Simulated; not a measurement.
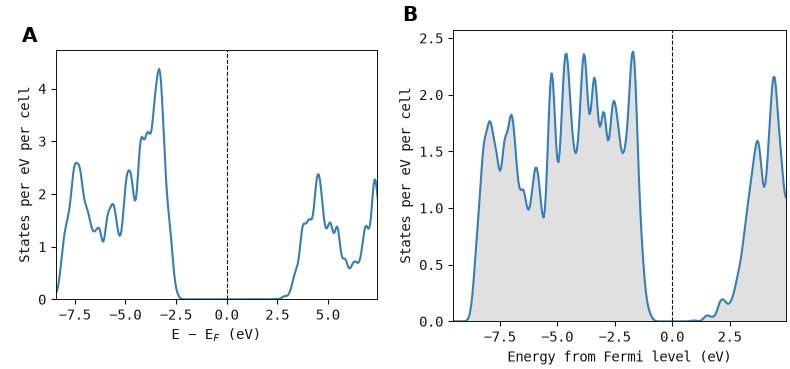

Two computed total densities of states (energies from the Fermi level, put mid-gap where there is a gap; curves built from the levels of the k mesh are broadened by Gaussians of 0.3 to 0.4 eV).

### Match each plot to its system.
1. AlN, space group P6_3mc, 4 atoms in the cell, CdTe-36 type type; r2SCAN+rVV10, the program
2. GaN, space group P6_3/mmc, 4 atoms in the cell, h-MgO (five-fold) type; r2SCAN+rVV10, the program

A is 1 (AlN: gap 4.9 eV, 4 atoms in the cell); B is 2 (GaN: gap 1.9 eV, 4 atoms in the cell).

Cost: of two timed runs behind this (r2SCAN+rVV10 single point; inputs of 4 atoms), the shorter took 4.7 s of wall time and the longer 4.8 s, on 2 threads of AMD EPYC 7R13 (Zen 3). The hosts were shared, and the program was a development build.
